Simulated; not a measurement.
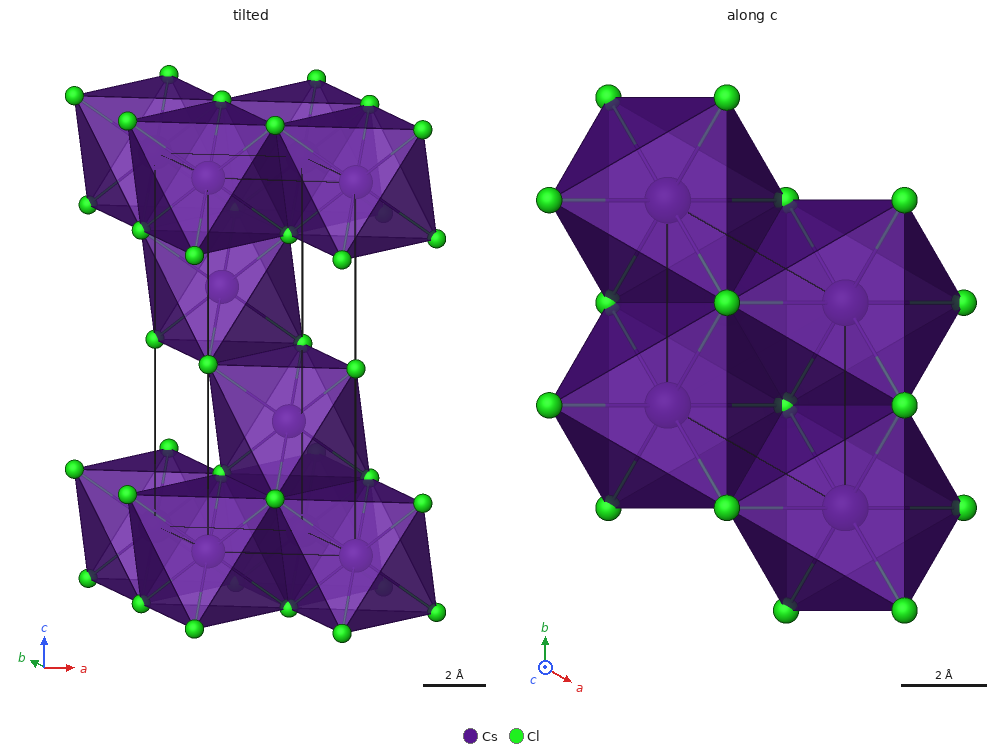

The image is a polyhedral drawing of a crystal, viewed slightly off an axis and along the c axis. The wireframe shows the conventional unit cell. Some atoms of the next cells are drawn as well.

CsCl, space group R-3m (No. 166), a = 4.876 Å, b = 4.876 Å, c = 12.382 Å, α = 90.00°, β = 90.00°, γ = 120.00°. Starting structure: a structure type filled with these elements by a generator (whether the compound takes this form wasn't checked). The cell was then strained or its atoms displaced on purpose. An electronic-structure calculation with the program was run on it.

This one geometry was computed with an electronic-structure code (DFT, plane waves, PAW) at three levels of theory: PBE, HSE06 and r2SCAN. It was relaxed with r2SCAN and then strained.

Q: How does the band gap change with the level of theory?

A: PBE: a gap of 4.94 eV, indirect; r2SCAN: a gap of 5.51 eV, indirect; HSE06: a gap of 6.19 eV, indirect.

Q: Collect the results in a table.

A:
| level | cutoff (eV) | k-mesh of the run's cell | gap (eV) | pressure (GPa) |
| --- | --- | --- | --- | --- |
| PBE | 420 | 6×6×6 | 4.94 | 0.6 |
| HSE06 | 420 | 4×4×4 | 6.19 | 0.4 |
| r2SCAN | 500 | 6×6×6 | 5.51 | 0.2 |

Gaps are taken on the k-mesh or band path of each run.

Wall times with 2 atoms in the input: PBE single point, 1.1 s; r2SCAN single point, 2.5 s; HSE06 single point, 23 s. They ran on 4 threads (processor not recorded). The times give a sense of scale, and aren't a controlled comparison. The program was a development build.
